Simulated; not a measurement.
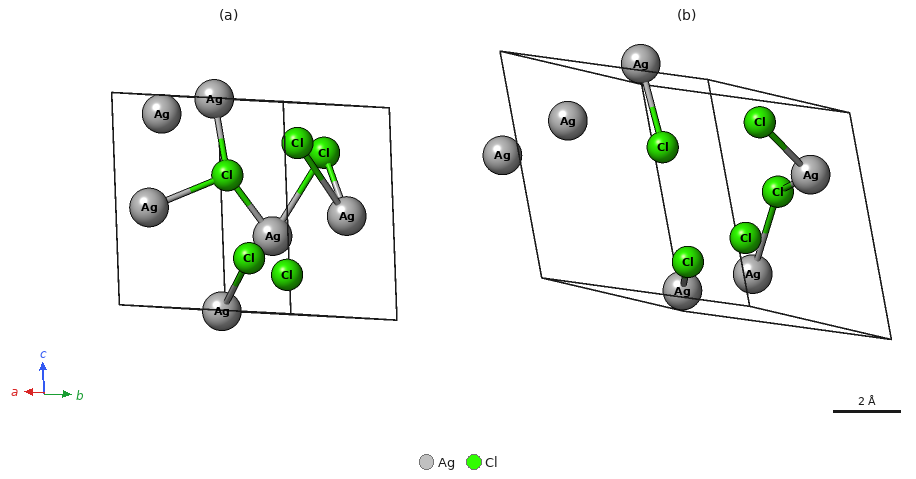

The structure of an amorphous cell of composition AgCl (coarse preliminary run) before (left) and after (right) a relaxation, at one scale.

Style: ball-and-stick. Shown: the cell of the calculation, from a free direction.

Case: atoms packed at random at 1.00 times the crystal's volume.

Method: DFT PBE, scalar-relativistic, plane waves, PAW.

Input
```yaml
crystal:
  lattice:
    - [5.697168, -0.115063, 0.191998]
    - [-0.115063, 6.07978, -0.211885]
    - [0.191998, -0.211885, 6.390004]
  atoms:
    - { symbol: Ag, position: [0.9148667749, 0.2345518265, 0.9122057171] }
    - { symbol: Ag, position: [0.2387896422, 0.8760166103, 0.4779017171] }
    - { symbol: Ag, position: [0.7060347508, 0.0121113612, 0.4674518003] }
    - { symbol: Ag, position: [0.1643312177, 0.3923498743, 0.3650603929] }
    - { symbol: Ag, position: [0.3811384701, 0.2147448666, 0.9971834317] }
    - { symbol: Cl, position: [0.0934597843, 0.6672621212, 0.771544095] }
    - { symbol: Cl, position: [0.3936025922, 0.282933896, 0.6399138238] }
    - { symbol: Cl, position: [0.7094360087, 0.5882753791, 0.2530537206] }
    - { symbol: Cl, position: [0.9872230312, 0.9782413891, 0.1831431889] }
    - { symbol: Cl, position: [0.6537892938, 0.8605546477, 0.8088714895] }
  symmetry: { detect: false }
basis:
  ecutwfc: 420
kpoints:
  mp_grid: { grid: [2, 2, 2], shift: [0.5, 0.5, 0.5] }
hamiltonian:
  xc: pbe
scf:
  occupations: { method: gaussian, width: 0.1 }
  lower_state_search: "off"
output:
  forces: true
  stress: true
  eigenvalues: true
relax:
  adjacent_minimum: "off"
  f_tol: 0.04
  max_steps: 70
  cell: { stress_tol: 0.3 }
```

Command:
```bash
dft run input.yaml --threads 2 --pin off --max-ram 4096MiB --backend cpu --events-out ev --progress --plain --runs-dir out
```

Describe what moved and what it gained.

Answer. The atom that moves furthest relative to the cell is Ag3 (2.23 Å along [0 −3 1]). Largest moves by element: Ag 2.23 Å, Cl 1.24 Å. The drawn cell changes as follows: a 5.702 → 6.529 Å (+14.5 %), b 6.085 → 6.926 Å (+13.8 %), c 6.396 → 6.960 Å (+8.8 %), α 93.9° → 104.7°, β 86.3° → 71.1°, γ 92.3° → 107.8°; the volume changes by +26.5 %. Among the contacts that change: Ag4–Cl7 2.402 → 5.542 Å, Ag4–Cl10 5.532 → 3.255 Å, Ag3–Cl7 2.615 → 4.861 Å, Ag1–Cl9 2.474 → 4.686 Å. New near contacts form, among them: Ag1–Cl9 (another periodic image) (4.81 → 2.89 Å), Ag3–Cl6 (3.81 → 2.81 Å), Ag3–Cl7 (another periodic image) (4.88 → 2.93 Å). Near contacts open, among them: Ag1–Cl9 (2.47 → 4.69 Å), Ag2–Cl9 (2.56 → 3.89 Å), Ag3–Cl7 (2.62 → 4.86 Å), Ag4–Cl7 (2.40 → 5.54 Å). Among the angles between lasting bonds that change: Cl8–Ag4–Cl9 87.1° → 171.6°, Cl8–Ag3–Cl10 92.7° → 158.0°, Cl6–Ag2–Cl7 107.3° → 154.6°. The energy falls by 350 meV per atom in 22 accepted moves (25 points after the start). The largest force component goes from 1.5 to 0.027 eV/Å. Pressure: 5.37 GPa at the start and 0.00 GPa at the end. The line search rejected the trial step at point 22 of the run, counted from 0. At 2 points the geometry stayed and the basis and grid were re-selected for the new cell (energy shift of 7.7 meV per atom at most each time).

Limits of the set-up: the periodic images lie only 5.7 Å apart, so the values are limited by the cell's size.

Time and hardware: the PBE cell relaxation behind this (10 atoms in its input) took 4 min on 2 threads of Arm Neoverse N1, with a peak memory of 0.55 GiB. The host was shared with other jobs. The program was a development build.
